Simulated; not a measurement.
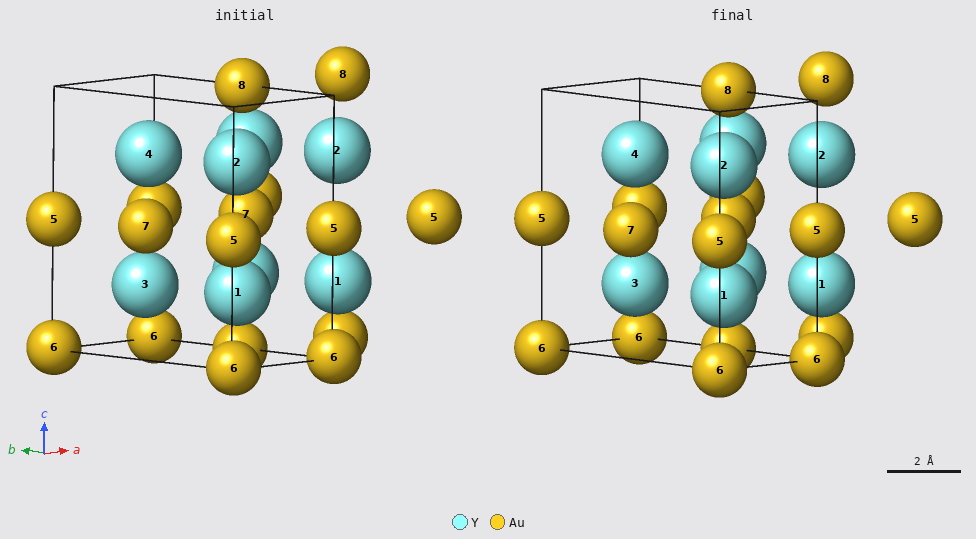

The structure of solid YAu (built on the CuAu (L1_0)_123 type) (coarse preliminary run) before (left) and after (right) a relaxation, at one scale.

The picture is a spheres-only view of the cell of the calculation, repeated 2 × 1 × 1 with one cell outlined, seen from a free direction.

These are results of DFT PBE, scalar-relativistic, plane waves, PAW, not measurements. Settings: plane-wave cutoff 420 eV; k-point mesh 6 × 4 × 4; occupations gaussian; smearing width 0.1 eV; no spin polarisation; cell and atoms relaxed; force threshold 0.015 eV/Å; at most 120 steps.

Question: What changed between the two?

Answer: The energy falls by 0.160 eV per cell of the calculation in 3 accepted moves (4 points after the start). The largest force component goes from 0.42 to 0.0011 eV/Å. Pressure: −2.26 GPa at the start and 0.00 GPa at the end. The SCF was repeated once at an unchanged geometry on a basis and grid sized afresh for the cell, which shifted the energy by 1.0 meV per cell of the calculation at most. The atom that moves furthest relative to the cell is Au7 (0.10 Å roughly along [−3 0 −1]). By element the largest moves are Au 0.10 Å, Y 0.08 Å. The drawn cell changes as follows: a 3.732 → 3.670 Å (−1.7 %), b 7.131 → 7.141 Å (+0.1 %), c 7.274 → 7.142 Å (−1.8 %), α 90.7° → 90.0°, β 89.4° → 90.0°, γ 91.3° → 90.0°; the volume changes by −3.3 %. Among the contacts that change: Y3–Au7 3.374 → 3.122 Å, Y2–Au6 3.321 → 3.122 Å, Y1–Au8 3.285 → 3.122 Å, Y4–Au6 3.253 → 3.121 Å. The space group (tolerance 0.01 Å) goes from P1 (No. 1) to P4/mmm (No. 123).

Timing: the PBE cell relaxation behind this (8 atoms in its input) needed 6.7 min (wall time) on one thread of Arm Neoverse V2, with a peak memory of 0.73 GiB. The command was `dft run input.yaml --threads 1 --pin off --max-ram 2560MiB --backend cpu --events-out ev --progress --plain --runs-dir out`. The host was shared with other jobs. The program was a development build.
